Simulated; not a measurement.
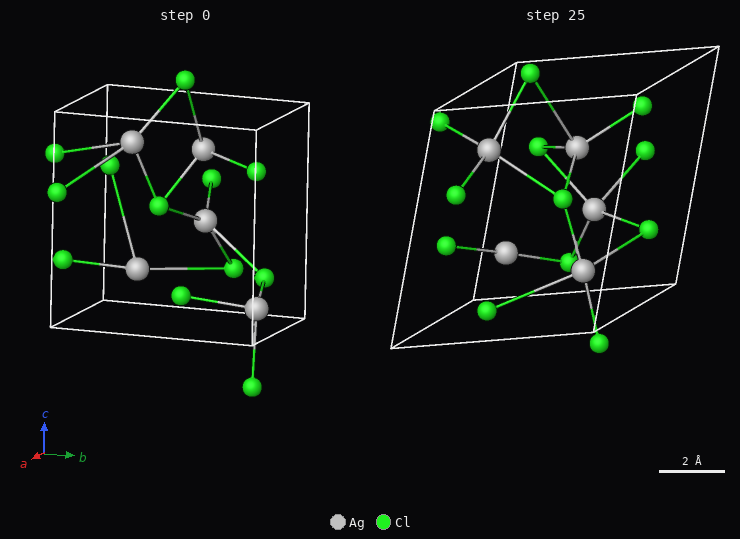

The structure of an amorphous cell of composition AgCl (coarse preliminary run) before (left) and after (right) a relaxation, at one scale.

The picture is a ball-and-stick view of the cell of the calculation, reduced to other axes, seen slightly off an axis. Lengths and directions refer to the drawn axes.

Case: atoms packed at random at 1.08 times the crystal's volume.

Method: DFT PBE, scalar-relativistic, plane waves, PAW. Settings: plane-wave cutoff 420 eV; k-point mesh 2 × 2 × 3; occupations gaussian; smearing width 0.1 eV; mesh shifted by (0.5, 0.5, 0); no spin polarisation; cell and atoms relaxed; force threshold 0.04 eV/Å; at most 70 steps.

> Summarise the run.

The run was cut off at its time limit before the relaxation converged, so the last structure is only a point on the way. After 24 accepted moves (25 points after the start) the energy has fallen by 406 meV per atom. The largest force component goes from 1.8 to 0.055 eV/Å. The pressure goes from 4.98 to 0.14 GPa. The SCF was repeated once at an unchanged geometry on a basis and grid sized afresh for the cell, which shifted the energy by 6.7 meV per atom at most. A Cl atom moves most relative to the cell: 1.55 Å roughly along [1 −3 −1]. By element the largest moves are Cl 1.55 Å, Ag 1.02 Å. Cell: a 5.576 → 6.695 Å (+20.1 %), b 6.420 → 6.331 Å (−1.4 %), c 6.695 → 7.472 Å (+11.6 %), α 92.7° → 74.9°, β 93.8° → 104.2°, γ 93.3° → 106.1°. Volume +21.0 %. Among the contacts that change: Ag–Cl 4.451 → 2.419 Å, Ag–Cl 2.820 → 4.422 Å, Ag–Cl 3.620 → 2.476 Å, Cl–Cl 2.815 → 3.833 Å. New near contacts form, among them: Ag–Cl (3.45 → 2.60 Å), Ag–Cl (3.62 → 2.48 Å), Ag–Cl (4.45 → 2.42 Å). Near contacts open, among them: Ag–Cl (2.82 → 4.42 Å). Among the angles between lasting bonds that change: Cl–Ag–Cl 70.9° → 123.1°, Ag–Cl–Ag 101.2° → 149.5°, Cl–Ag–Cl 85.7° → 133.8°. Cost: 6.4 min on 2 threads of Arm Neoverse N1, on a shared host, peak memory 0.57 GiB.

Limits of the set-up: the periodic images lie only 5.6 Å apart, so the values are limited by the cell's size.
